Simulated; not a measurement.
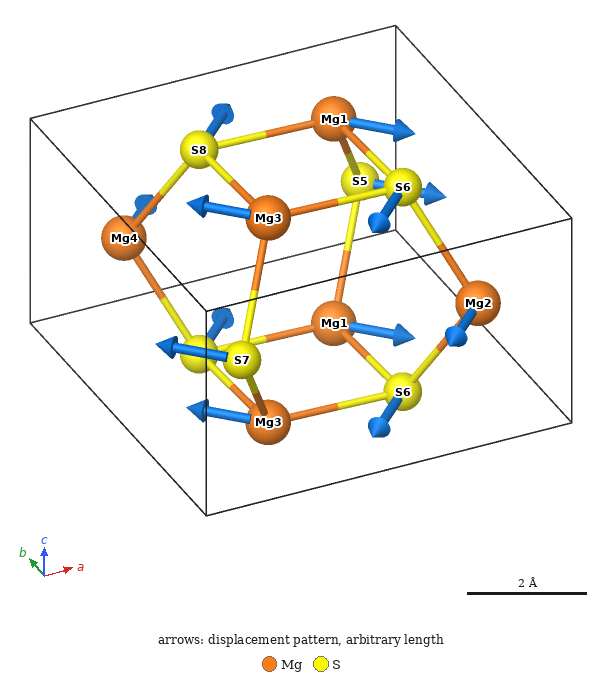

The lowest optical mode of solid MgS (a generated structure), space group P4₂/mnm (No. 136), at the zone centre. The blue arrows are the displacements of the atoms (eigenvector over the root of the mass), of arbitrary overall length and sign. Style: ball-and-stick. Shown: the cell of the calculation, from a free direction.

Method: DFT PBE, scalar-relativistic, plane waves, PAW. Settings: plane-wave cutoff 420 eV; k-point mesh 4 × 4 × 6; occupations fixed; no spin polarisation.

Frequencies are those without the non-analytic (LO–TO) term.

Is the structure stable against all modes at this point?

Answer. Yes: this softest mode has a real frequency, and so have all others here. That speaks for this wave vector alone: the rest of the zone isn't judged here. This is the B₁g mode at 6.0 meV, the lowest optical level, Raman-active by symmetry. Atoms of one kind move against one another, with no net shift of any sublattice; the Mg–S bond lengths don't change to first order, so for these it is a bending, tilting or sliding motion; the kinetic energy is shared as S 62 %, Mg 38 %.

The PBE phonon run behind this needed 4.5 min (wall time) on one thread of AMD EPYC 9R14 (Zen 4), with a peak memory of 1.8 GiB. Command: `dft run input.yaml --threads 1 --pin off --max-ram 2560MiB --backend cpu --events-out ev --progress --plain --runs-dir out`. The host was shared with other jobs. The program was a development build.
